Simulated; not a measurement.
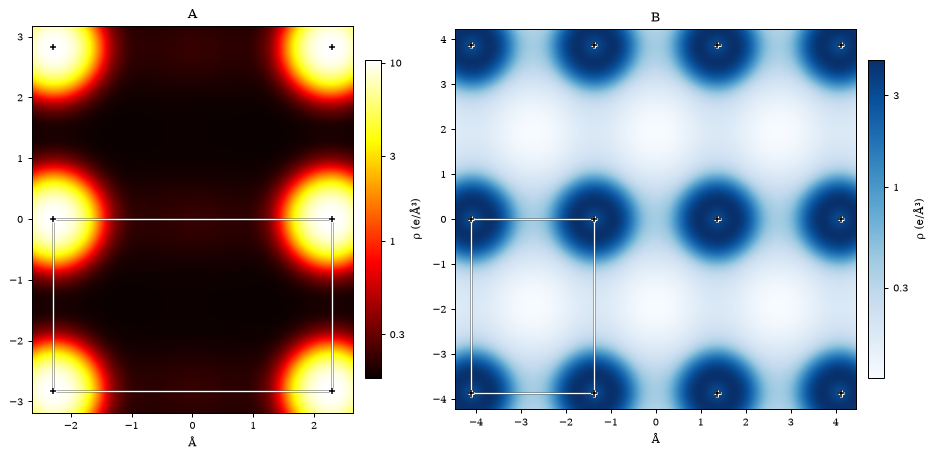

The valence pseudo-density of 2 systems, each on a plane through atoms (crosses mark nuclei in the plane).

Level of theory: DFT, PBE, plane waves (420 eV) with PAW, scalar-relativistic.

System 1: Ti, the (100) plane of the conventional cell. Space group P6/mmm; set up as Ti, omega (AlB2-type); a generated structure, not necessarily the stable one; a base cell at its own volume; computed without spin polarisation.

```xyz
3
Lattice="4.5813 0.0000 0.0000 -2.2906 3.9675 0.0000 0.0000 0.0000 2.8320" Properties=species:S:1:pos:R:3 pbc="T T T"
Ti    0.0000    0.0000    0.0000
Ti    0.0000    2.6450    1.4160
Ti    2.2906    1.3225    1.4160
```

System 2: Ta, the (110) plane of the conventional cell. Space group Pm-3m; set up as Ta, simple cubic; a generated structure, not necessarily the stable one; a base cell at its own volume; computed without spin polarisation.

```xyz
1
Lattice="2.7422 0.0000 0.0000 0.0000 2.7422 0.0000 0.0000 0.0000 2.7422" Properties=species:S:1:pos:R:3 pbc="T T T"
Ta    0.0000    0.0000    0.0000
```

Match each panel to its system.

Panel A is system 1, Ti: the plane holds Ti. Ti–Ti (2.83 Å): ρ is about 0.19 e/Å³ halfway. Panel B is system 2, Ta: the plane holds Ta. Ta–Ta (2.74 Å): the density is about 0.4 e/Å³ at the midpoint.

Of two timed runs behind this (PBE equation of state), the shorter took 2.3 s of wall time and the longer 8.5 s, on one thread of Intel Xeon Platinum 8259CL (Skylake/Cascade Lake). Launch command: `dft run input.yaml --threads 1 --pin off --max-ram 3584MiB --backend cpu --events-out ev --progress --plain --runs-dir out`. The hosts were shared with other jobs. The program was a development build.
